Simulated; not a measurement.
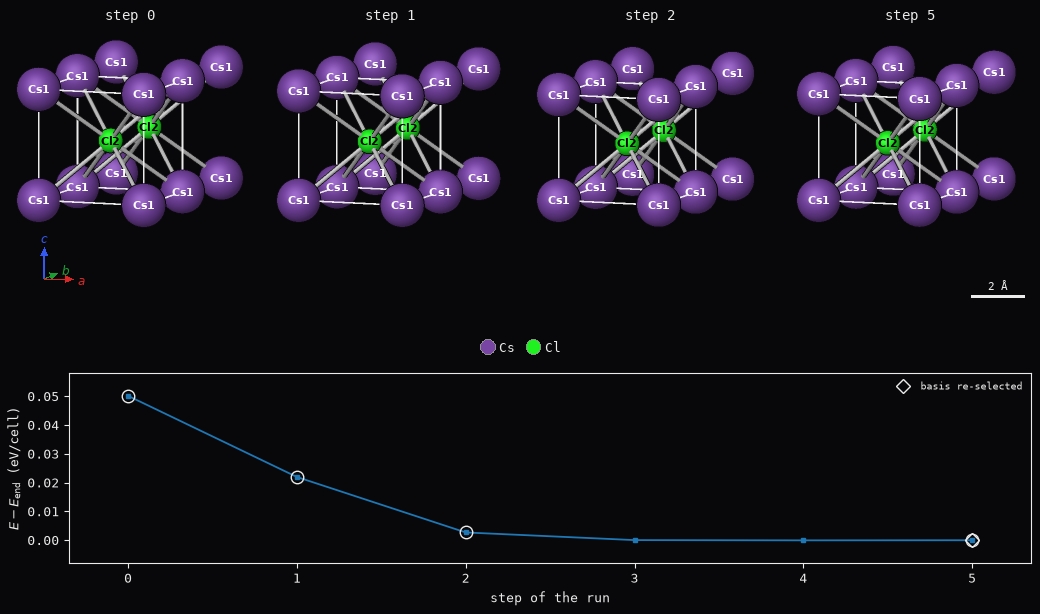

Frames of a relaxation of solid CsCl (built on the CsCl type), marked on the history of the run. The picture is a ball-and-stick view of the cell of the calculation, repeated 1 × 2 × 1 with one cell outlined, seen slightly off an axis.

Method: DFT, PBEsol, plane waves, PAW. Set-up: plane-wave cutoff 420 eV; k-point mesh 6 × 6 × 6; occupations fermi dirac; smearing width 0.03 eV; no spin polarisation; cell and atoms relaxed; force threshold 0.01 eV/Å; at most 120 steps.

Q: Describe the path.

A: The atoms keep their places relative to the cell (all moves are under 0.005 Å). Cell: a = b = c 4.236 → 4.069 Å (−4.0 %). Volume −11.4 %. Near-neighbour distances that change, for instance: Cs1–Cl2 3.669 → 3.523 Å. The space group stays Pm-3m (No. 221). After 4 accepted moves (5 points after the start) the energy has fallen by 50.2 meV per cell of the calculation. All forces vanish by symmetry, so only the cell relaxes. The pressure goes from −1.63 to 0.00 GPa. At 1 point the geometry stayed and the basis and grid were re-selected for the new cell (energy shift of less than 0.05 meV per cell of the calculation at most each time). The run took 2.9 s on 2 threads of Intel(R) Xeon(R) Platinum 8488C (Sapphire Rapids), with other jobs on the host, peak memory 0.38 GiB. Energy changes below include the shifts from bases selected anew. From step 0 to 1: volume −4.2 %, energy −28.2 meV per cell of the calculation. From step 1 to 2: volume −10.0 %, energy −19.3 meV per cell of the calculation. From step 2 to 5: volume +2.7 %, energy −2.7 meV per cell of the calculation.
